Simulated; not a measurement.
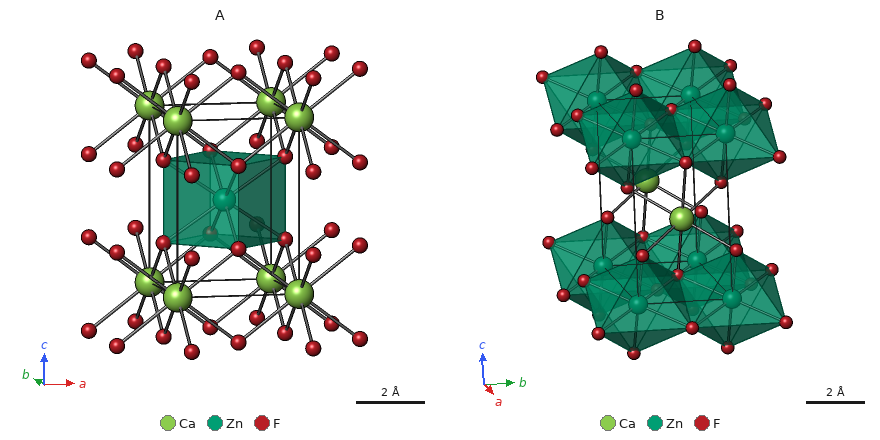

Two structures of CaZnF4, each relaxed to rest (conventional cells in solid outline, small ones repeated, not to one scale). Method: DFT, PBEsol, plane waves, PAW, without spin polarisation.

Question: Which two forms are compared?

Answer: A: 6 atoms a cell on a primitive tetragonal lattice, P4/mmm. B: 6 atoms a cell on a primitive monoclinic lattice, P2/m.

Question: Which has the lower energy, and by how much?

Answer: A is lower, by 49 meV/atom at this level of theory (energies at zero smearing). Volumes: A 11.8, B 16.9 Å³/atom.

One or both may be structure types tried for this composition rather than known phases.

Time and hardware: of two timed runs behind this (PBEsol relaxation), the shorter needed 5.2 s of wall time and the longer 4.4 min, on 2 threads of AMD EPYC 9R45 (Zen 5) or Arm Neoverse V1. Shared hosts; development build.
